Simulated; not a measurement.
## Run report: Ti, geometry relaxation (part 1 of 2)

The run: geometry relaxation of Ti (I4₁/amd, 2 atoms in the cell). Method and program: DFT, PBEsol, PAW with the program's default frozen-core files, scalar-relativistic, no spin polarisation.

The structure was built on a prototype by a generator; it need not be a known phase. Its volume is 0.42 times that of the source entry. It belongs to a series of runs on one base structure; here: beta_tin relaxed under pressure, PAW files.

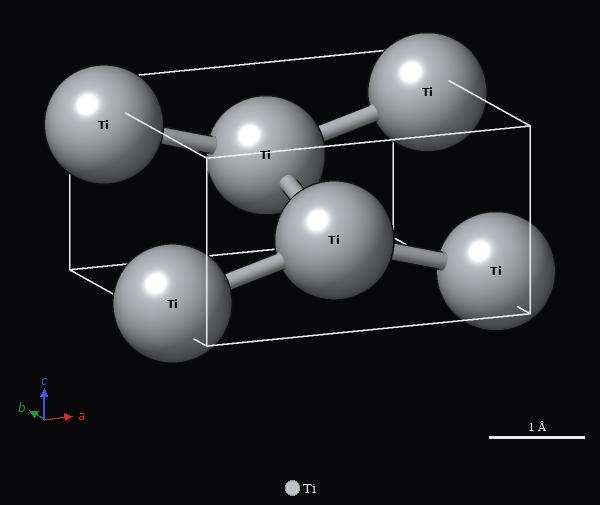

**Figure 1.** The input geometry (ball-and-stick view of the cell 2 times as large as that of the calculation, set on its symmetry axes, seen slightly off an axis). An atom can appear more than once, as a periodic image. Near neighbours in the periodic cell (some may lie outside the picture): Ti has 6 Ti at 1.92 to 2.03 Å.

Input file:
```yaml
crystal:
  lattice:
    - [-1.8493351634, 1.8493351634, 1.0171343399]
    - [1.8493351634, -1.8493351634, 1.0171343399]
    - [1.8493351634, 1.8493351634, -1.0171343399]
  atoms:
    - { symbol: Ti, position: [-0.375, -0.125, -0.25] }
    - { symbol: Ti, position: [0.375, 0.125, 0.25] }
kpoints:
  mp_grid: { grid: [21, 21, 21] }
scf:
  occupations: { method: fermi_dirac, width: 0.1 }
hamiltonian:
  xc: pbesol
  pseudopotentials: { kind: paw }
output:
  forces: true
  stress: true
  eigenvalues: true
relax:
  f_tol: 0.005
  max_steps: 40
  cell: { p_target: 380.0, stress_tol: 0.19 }
```

Run as:
```bash
dft run input.yaml --threads 1 --pin off --max-ram 3584MiB --backend cpu --events-out ev --progress --plain --runs-dir out
```

The program's output:
```
Engine: dft, aarch64-unknown-linux-gnu
Pseudopotentials: kind: paw
Pseudopotential: Ti, paw, valence charge 12, recommended cutoff 420 eV (normal), Ti.paw
Functional definition: PBEsol
  exchange = pbesol_x
  correlation = pbesol_c
Crystal: 2 atoms, lattice volume = 13.915 Å³
Basis set: ecut = 420 eV, 263 PW (Γ), exchange–correlation on 40×40×40 points (8 copies of the dense FFT grid, shifted against one another)
Bands: 16, of which v1, the nominal top of the filled ones, is band 12 counted from 1 (11 counted from 0)
Symmetry: 16 space group operations
Space group: I41/amd (ITA 141), of the structure as read, at distance tolerance 2.4e-5 Å
k-points: 726 of 9261
Non-local potential: Ti, projectors of the file, l = 0: 3, l = 1: 2, l = 2: 3, l = 3: 1
PAW form: soft (Blöchl's): semilocal exchange-correlation on the pseudo side does not see the compensation charge
PAW frozen core: Ti, regenerated for the run's functional, and the local potential with it (the file was generated under x = pbe(κ = 0.804, μ = 0.2195149727645171), c = pbe(β = 0.06672455060314922))
PAW one-centre angular grid: Ti, 590 points (default); XC on 64 Gauss nodes
Initial density: superposition of atomic densities (neutral atoms: chi_scale 0, normalization atom), corrected by the library's trained network
Initial wavefunctions: pseudopotential atomic-orbital guess
Functional: x = pbesol(κ = 0.804, μ = 0.12345679012345678), c = pbesol(β = 0.046)
SCF iter   1: F=—  HF=-4938.126412 eV  |F-HF|=—  |Δ(HF+E_count)|=         —  Δρ=3.13e-1  dr2=8.22e0  ethr=1.77e-3  ⟨swp⟩=4.9  Hψ=52664  notcnv=0
preconditioner: auto → none  [metal: Δε(μ)=0.004 eV  Ē_g=24.250 eV  σ=0.100 eV  W_gap=0.01  n_scr=4 (ndim 8)  ℏωp=44.5 eV  f_vac=0.000  D(μ)=1.09/eV (n_scr^D=16)  sad-step TF]
SCF iter   2: F=—  HF=-4935.481870 eV  |F-HF|=—  |Δ(HF+E_count)|=    2.64e0  Δρ=1.64e-1  dr2=2.21e0  ethr=1.77e-3  ⟨swp⟩=3.0  Hψ=31517  notcnv=0
SCF iter   3: F=—  HF=-4934.604991 eV  |F-HF|=—  |Δ(HF+E_count)|=   8.77e-1  Δρ=1.12e-2  dr2=4.38e-3  ethr=1.77e-3  ⟨swp⟩=3.3  Hψ=26716  notcnv=0
SCF iter   4: F=—  HF=-4934.603532 eV  |F-HF|=—  |Δ(HF+E_count)|=   1.46e-3  Δρ=1.31e-3  dr2=1.31e-4  ethr=1.83e-5  ⟨swp⟩=2.7  Hψ=26582  notcnv=0
SCF iter   5: F=—  HF=-4934.603580 eV  |F-HF|=—  |Δ(HF+E_count)|=   4.83e-5  Δρ=2.85e-4  dr2=5.64e-6  ethr=5.48e-7  ⟨swp⟩=2.6  Hψ=20117  notcnv=0
SCF iter   6: F=—  HF=-4934.603579 eV  |F-HF|=—  |Δ(HF+E_count)|=   4.21e-7  Δρ=2.02e-5  dr2=1.90e-8  ethr=4.17e-10  ⟨swp⟩=5.1  Hψ=67694  notcnv=0
SCF iter   7: F=-4934.603579 eV  HF=-4934.603579 eV  |F-HF|=4.37e-11  |Δ(HF+E_count)|=   8.33e-9  Δρ=1.29e-6  dr2=6.69e-11  ethr=7.91e-11  ⟨swp⟩=2.4  Hψ=38086  notcnv=0
SCF 1 converged in 7 iterations: F = -4934.603579 eV  dr2 = 6.69e-11
  greatest PAW one-centre occupation: 1.003 electrons in one spin orbital (limit 2), on the Ti atom at site 1 (counted from 0), in its partial waves of l = 1
relax step   1: F+E_penalty+E_count = -4934.60357947 eV  Δ(F+E_penalty+E_count) = +0.000e0 eV  max|allowed force component| = 8.327e-17 eV/Å  Δτ_max = 0.0000 Å  P = +406.889 GPa  Ω = 13.915 Å³  (7 SCF iters, dr2 threshold 1.00e-7 eV, accepted)
Crystal: 2 atoms, lattice volume = 14.259 Å³
Basis set: ecut = 420 eV, 271 PW (Γ), exchange–correlation on 40×40×40 points (8 copies of the dense FFT grid, shifted against one another)
Initial density: handed on by an earlier stage of this run
Initial wavefunctions: those handed on with the density
iter 1 solved again at ethr=1.03e-5 eV; its pass at ethr=3.10e-3 eV (dr2=2.48e-3 eV) is discarded
SCF iter   1: F=—  HF=-4935.469504 eV  |F-HF|=—  |Δ(HF+E_count)|=         —  Δρ=4.96e-3  dr2=2.34e-3  ethr=1.03e-5  ⟨swp⟩=1.5  Hψ=80999  notcnv=0
preconditioner: auto → none  [metal: Δε(μ)=0.005 eV  Ē_g=24.163 eV  σ=0.100 eV  W_gap=0.01  n_scr=4 (ndim 8)  ℏωp=44.0 eV  f_vac=0.000  D(μ)=1.39/eV (n_scr^D=16)]
SCF iter   2: F=—  HF=-4935.469369 eV  |F-HF|=—  |Δ(HF+E_count)|=   1.35e-4  Δρ=1.40e-3  dr2=1.72e-4  ethr=9.76e-6  ⟨swp⟩=3.0  Hψ=20700  notcnv=0
SCF iter   3: F=—  HF=-4935.469624 eV  |F-HF|=—  |Δ(HF+E_count)|=   2.55e-4  Δρ=2.58e-4  dr2=4.32e-6  ethr=7.18e-7  ⟨swp⟩=2.9  Hψ=20830  notcnv=0
iter 4 did not close the SCF: its close was put off for the readings that it lacked (scf_convergence_deferred on its scf_iter line)
SCF iter   4: F=-4935.469639 eV  HF=-4935.469639 eV  |F-HF|=8.72e-8  |Δ(HF+E_count)|=   1.59e-5  Δρ=3.15e-5  dr2=5.42e-8  ethr=1.80e-8  ⟨swp⟩=2.0  Hψ=20251  notcnv=0
iter 5 did not close the SCF: its close was put off for the readings that it lacked (scf_convergence_deferred on its scf_iter line)
SCF iter   5: F=-4935.469639 eV  HF=-4935.469639 eV  |F-HF|=8.75e-10  |Δ(HF+E_count)|=   4.86e-8  Δρ=6.38e-6  dr2=2.00e-9  ethr=2.26e-10  ⟨swp⟩=2.3  Hψ=20772  notcnv=0
SCF iter   6: F=-4935.469639 eV  HF=-4935.469639 eV  |F-HF|=9.09e-13  |Δ(HF+E_count)|=  7.43e-10  Δρ=2.35e-7  dr2=1.92e-12  ethr=8.34e-12  ⟨swp⟩=2.0  Hψ=32072  notcnv=0
SCF 2 converged in 6 iterations: F = -4935.469639 eV  dr2 = 1.92e-12
relax step   2: F+E_penalty+E_count = -4935.46963944 eV  Δ(F+E_penalty+E_count) = -8.661e-1 eV  max|allowed force component| = 0.000e0 eV/Å  Δτ_max = 0.0000 Å  P = +377.665 GPa  Ω = 14.259 Å³  energy of the carried Pulay correction = -1.193e-3 eV  (6 SCF iters, dr2 threshold 2.00e-7 eV, accepted)
Crystal: 2 atoms, lattice volume = 14.273 Å³
iter 1 solved again at ethr=3.05e-6 eV; its pass at ethr=3.10e-3 eV (dr2=7.31e-4 eV) is discarded
SCF iter   1: F=—  HF=-4935.515469 eV  |F-HF|=—  |Δ(HF+E_count)|=         —  Δρ=2.90e-3  dr2=7.20e-4  ethr=3.05e-6  ⟨swp⟩=2.0  Hψ=82536  notcnv=0
preconditioner: auto → none  [metal: Δε(μ)=0.009 eV  Ē_g=24.172 eV  σ=0.100 eV  W_gap=0.02  n_scr=4 (ndim 8)  ℏωp=44.0 eV  f_vac=0.000  D(μ)=1.45/eV (n_scr^D=16)]
SCF iter   2: F=—  HF=-4935.515148 eV  |F-HF|=—  |Δ(HF+E_count)|=   3.21e-4  Δρ=9.33e-4  dr2=6.48e-5  ethr=3.00e-6  ⟨swp⟩=2.2  Hψ=19415  notcnv=0
SCF iter   3: F=—  HF=-4935.515119 eV  |F-HF|=—  |Δ(HF+E_count)|=   2.85e-5  Δρ=1.53e-4  dr2=6.60e-7  ethr=2.70e-7  ⟨swp⟩=2.9  Hψ=20124  notcnv=0
iter 4 did not close the SCF: its close was put off for the readings that it lacked (scf_convergence_deferred on its scf_iter line)
SCF iter   4: F=-4935.515119 eV  HF=-4935.515119 eV  |F-HF|=1.01e-8  |Δ(HF+E_count)|=   7.16e-9  Δρ=1.91e-5  dr2=1.85e-8  ethr=2.75e-9  ⟨swp⟩=1.4  Hψ=12948  notcnv=0
iter 5 did not close the SCF: its close was put off for the readings that it lacked (scf_convergence_deferred on its scf_iter line)
SCF iter   5: F=-4935.515119 eV  HF=-4935.515119 eV  |F-HF|=2.73e-12  |Δ(HF+E_count)|=   4.53e-9  Δρ=1.81e-6  dr2=1.28e-10  ethr=7.71e-11  ⟨swp⟩=2.1  Hψ=18939  notcnv=0
SCF iter   6: F=-4935.515119 eV  HF=-4935.515119 eV  |F-HF|=9.09e-13  |Δ(HF+E_count)|=  1.73e-11  Δρ=1.34e-7  dr2=9.19e-13  ethr=1.00e-12  ⟨swp⟩=1.0  Hψ=34615  notcnv=0
SCF 3 converged in 6 iterations: F = -4935.515119 eV  dr2 = 9.19e-13
relax step   3: F+E_penalty+E_count = -4935.51511934 eV  Δ(F+E_penalty+E_count) = -4.548e-2 eV  max|allowed force component| = 3.053e-16 eV/Å  Δτ_max = 0.0000 Å  P = +376.605 GPa  Ω = 14.273 Å³  energy of the carried Pulay correction = -1.149e-3 eV  (6 SCF iters, dr2 threshold 2.00e-7 eV, accepted)
Crystal: 2 atoms, lattice volume = 14.232 Å³
iter 1 solved again at ethr=4.39e-6 eV; its pass at ethr=3.10e-3 eV (dr2=1.05e-3 eV) is discarded
SCF iter   1: F=—  HF=-4935.423501 eV  |F-HF|=—  |Δ(HF+E_count)|=         —  Δρ=3.50e-3  dr2=1.05e-3  ethr=4.39e-6  ⟨swp⟩=1.8  Hψ=81399  notcnv=0
preconditioner: auto → none  [metal: Δε(μ)=0.003 eV  Ē_g=24.218 eV  σ=0.100 eV  W_gap=0.01  n_scr=4 (ndim 8)  ℏωp=44.0 eV  f_vac=0.000  D(μ)=1.49/eV (n_scr^D=16)]
SCF iter   2: F=—  HF=-4935.423045 eV  |F-HF|=—  |Δ(HF+E_count)|=   4.57e-4  Δρ=1.07e-3  dr2=8.09e-5  ethr=4.39e-6  ⟨swp⟩=2.7  Hψ=19784  notcnv=0
SCF iter   3: F=—  HF=-4935.423020 eV  |F-HF|=—  |Δ(HF+E_count)|=   2.44e-5  Δρ=1.99e-4  dr2=1.16e-6  ethr=3.37e-7  ⟨swp⟩=2.9  Hψ=20097  notcnv=0
iter 4 did not close the SCF: its close was put off for the readings that it lacked (scf_convergence_deferred on its scf_iter line)
SCF iter   4: F=-4935.423021 eV  HF=-4935.423021 eV  |F-HF|=9.29e-9  |Δ(HF+E_count)|=   4.64e-7  Δρ=2.93e-5  dr2=2.44e-8  ethr=4.85e-9  ⟨swp⟩=1.6  Hψ=13171  notcnv=0
iter 5 did not close the SCF: its close was put off for the readings that it lacked (scf_convergence_deferred on its scf_iter line)
SCF iter   5: F=-4935.423021 eV  HF=-4935.423021 eV  |F-HF|=3.73e-11  |Δ(HF+E_count)|=   1.44e-8  Δρ=1.89e-6  dr2=1.92e-10  ethr=1.02e-10  ⟨swp⟩=2.0  Hψ=20109  notcnv=0
SCF iter   6: F=-4935.423021 eV  HF=-4935.423021 eV  |F-HF|=0.00e0  |Δ(HF+E_count)|=  3.09e-11  Δρ=8.17e-8  dr2=2.63e-13  ethr=1.00e-12  ⟨swp⟩=1.1  Hψ=30755  notcnv=0
SCF 4 converged in 6 iterations: F = -4935.423021 eV  dr2 = 2.63e-13
relax step   4: F+E_penalty+E_count = -4935.42302062 eV  Δ(F+E_penalty+E_count) = +9.210e-2 eV  max|allowed force component| = 1.388e-16 eV/Å  Δτ_max = 0.0000 Å  P = +380.180 GPa  Ω = 14.232 Å³  energy of the carried Pulay correction = -8.833e-4 eV  (6 SCF iters, dr2 threshold 2.00e-7 eV, accepted)
Crystal: 2 atoms, lattice volume = 14.234 Å³
iter 1 solved again at ethr=2.51e-8 eV; its pass at ethr=3.10e-3 eV (dr2=6.02e-6 eV) is discarded
SCF iter   1: F=—  HF=-4935.429571 eV  |F-HF|=—  |Δ(HF+E_count)|=         —  Δρ=2.65e-4  dr2=5.86e-6  ethr=2.51e-8  ⟨swp⟩=2.1  Hψ=76471  notcnv=0
preconditioner: auto → none  [metal: Δε(μ)=0.002 eV  Ē_g=24.215 eV  σ=0.100 eV  W_gap=0.00  n_scr=4 (ndim 8)  ℏωp=44.0 eV  f_vac=0.000  D(μ)=1.48/eV (n_scr^D=16)]
SCF iter   2: F=—  HF=-4935.429571 eV  |F-HF|=—  |Δ(HF+E_count)|=   5.18e-7  Δρ=8.52e-5  dr2=5.12e-7  ethr=2.44e-8  ⟨swp⟩=2.3  Hψ=19520  notcnv=0
iter 3 did not close the SCF: its close was put off for the readings that it lacked (scf_convergence_deferred on its scf_iter line)
SCF iter   3: F=-4935.429571 eV  HF=-4935.429571 eV  |F-HF|=4.06e-10  |Δ(HF+E_count)|=   2.01e-7  Δρ=1.43e-5  dr2=5.72e-9  ethr=2.13e-9  ⟨swp⟩=2.8  Hψ=20120  notcnv=0
iter 4 did not close the SCF: its close was put off for the readings that it lacked (scf_convergence_deferred on its scf_iter line)
SCF iter   4: F=-4935.429571 eV  HF=-4935.429571 eV  |F-HF|=8.19e-11  |Δ(HF+E_count)|=  5.06e-10  Δρ=1.88e-6  dr2=1.78e-10  ethr=2.38e-11  ⟨swp⟩=1.5  Hψ=13291  notcnv=0
iter 5 did not close the SCF: its close was put off for the readings that it lacked (scf_convergence_deferred on its scf_iter line)
SCF iter   5: F=-4935.429571 eV  HF=-4935.429571 eV  |F-HF|=9.09e-13  |Δ(HF+E_count)|=  3.37e-11  Δρ=1.46e-7  dr2=8.83e-13  ethr=1.00e-12  ⟨swp⟩=2.6  Hψ=20121  notcnv=0
SCF iter   6: F=-4935.429571 eV  HF=-4935.429571 eV  |F-HF|=9.09e-13  |Δ(HF+E_count)|=    0.00e0  Δρ=9.48e-9  dr2=3.94e-15  ethr=1.00e-12  ⟨swp⟩=1.0  Hψ=26171  notcnv=0
SCF 5 converged in 6 iterations: F = -4935.429571 eV  dr2 = 3.94e-15
relax step   5: F+E_penalty+E_count = -4935.42957087 eV  Δ(F+E_penalty+E_count) = -6.550e-3 eV  max|allowed force component| = 0.000e0 eV/Å  Δτ_max = 0.0000 Å  P = +379.985 GPa  Ω = 14.234 Å³  energy of the carried Pulay correction = -8.839e-4 eV  (6 SCF iters, dr2 threshold 2.00e-7 eV, accepted)
Initial wavefunctions: pseudopotential atomic-orbital guess (no wavefunctions were taken with the density)
iter 1 solved again at ethr=8.62e-9 eV; its pass at ethr=3.10e-3 eV (dr2=2.07e-6 eV) is discarded
```

The run behind this (2 atoms in its input) took 69 s of wall time on one thread of Arm Neoverse V2, with a peak memory of 0.46 GiB. The host was shared, so the time is rough. The program was a development build.
